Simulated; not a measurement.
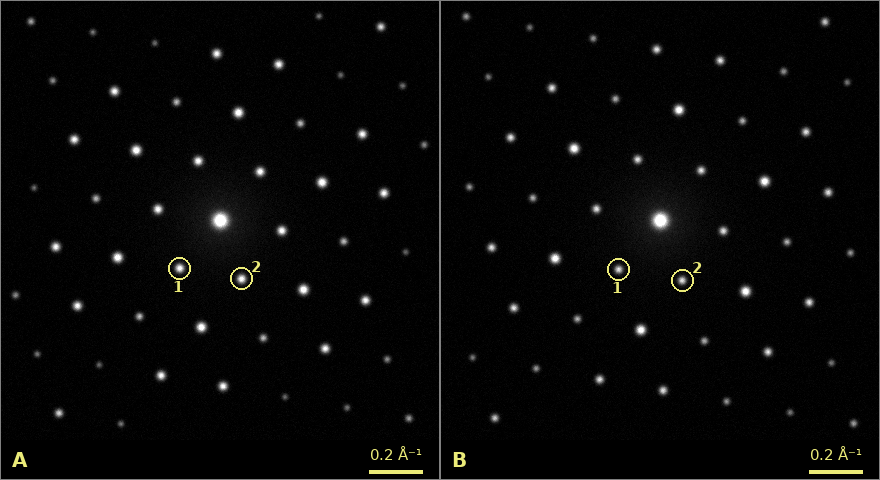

Kinematic electron diffraction patterns (200 kV, B = 0.5 Å², same scale) along [001] of the run's own cell, for the start and the end of one relaxation of Te with DFT HSE06, scalar-relativistic, plane waves, PAW. k mesh 6×6×4. The start is a known structure type, and the relaxation ends in the nearest stationary point of its symmetry, not necessarily the ground state. Spot 1 is -1 0 0 and spot 2 is 0 -1 0 in both.

Start structure:

```
CELL_PARAMETERS angstrom
4.73246 0.00000 0.00000
-2.36623 4.09843 0.00000
0.00000 0.00000 6.06008
ATOMIC_POSITIONS crystal
Te 0.25580 0.00000 0.83333
Te 0.00000 0.25580 0.16667
Te 0.74420 0.74420 0.50000
```

Question: Which pattern belongs to the start structure, and which to the relaxed one?

Answer: B is the start: its cell gives d(1) = 4.098 Å, d(2) = 4.098 Å and an angle of 60.0°. A is the relaxed structure, with d(1) = 4.202 Å (+2.5 %), d(2) = 4.202 Å (+2.5 %) and 60.0°.

Question: Name reflections whose intensity changes strongly on relaxation.

Answer: 0 1 0 goes from 33 to 64 % of the strongest spot; 1 -3 0 goes from 34 to 57 % of the strongest spot.

Question: What did the relaxation do to the structure and the energy?

Answer: The volume changed by -0.0 % to 39.18 Å³ an atom; with the mean shift removed, the atoms moved by up to 0.08 Å relative to the cell; the space group stayed P3_121 (No. 152); the free energy fell by 47 meV an atom. Relaxed cell: a = 4.853 Å, b = 4.853 Å, c = 5.764 Å, α = 90.00°, β = 90.00°, γ = 120.00°.

The HSE06 fixed-volume relaxation behind this (3 atoms in its input) took 6.5 min (wall time) on 4 threads of Arm Neoverse V2, with a peak memory of 5.7 GiB. Command: `dft run input.yaml --threads 4 --pin off --max-ram 8192MiB --backend cpu --events-out ev --progress --plain --runs-dir out`. The host was shared with other jobs. The program was a development build.
